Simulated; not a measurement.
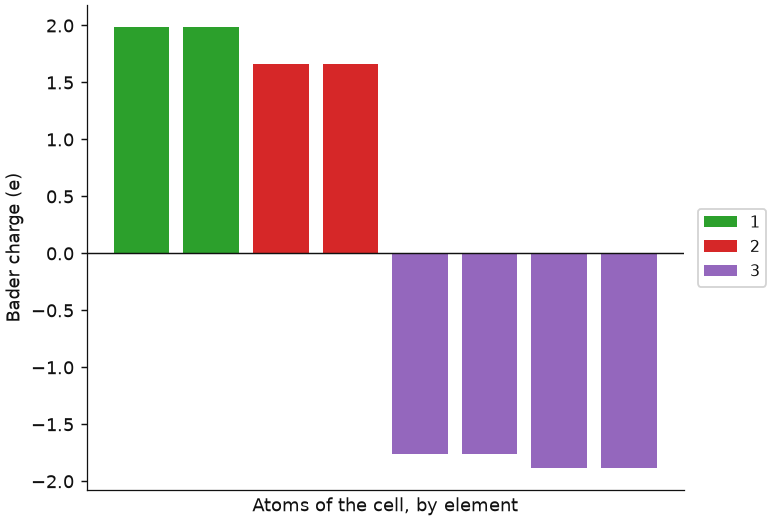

Bader charges of the atoms (positive: electrons lost).

The material is ZrTiN₂, space group Pmmn (No. 59), 8 atoms in the cell, a structure borrowed from another compound; a = 3.68 Å, b = 3.38 Å, c = 7.05 Å, α = 90.00°, β = 90.00°, γ = 90.00°.

Level of theory: DFT with r2SCAN, PAW plane waves, Ueff = 5.3 eV on Ti d, no spin polarisation, 7×8×4 k mesh, 500 eV cutoff.

Q: Which number is which element?

A: 1 is Ti; 2 is Zr; 3 is N. The Bader charges are Ti +1.98 e, Zr +1.66 e and N from −1.88 to −1.76 e.

The structure was built from a prototype or by substitution, so it need not be a known phase. The atoms aren't at rest in this cell (largest force 4.3 eV/Å), so the relaxed material can differ. The cell is at 36 GPa in this functional.

Timing: the run behind this (8 atoms in its input) needed 2.4 min of wall time on one thread (processor not recorded). The program was a development build.
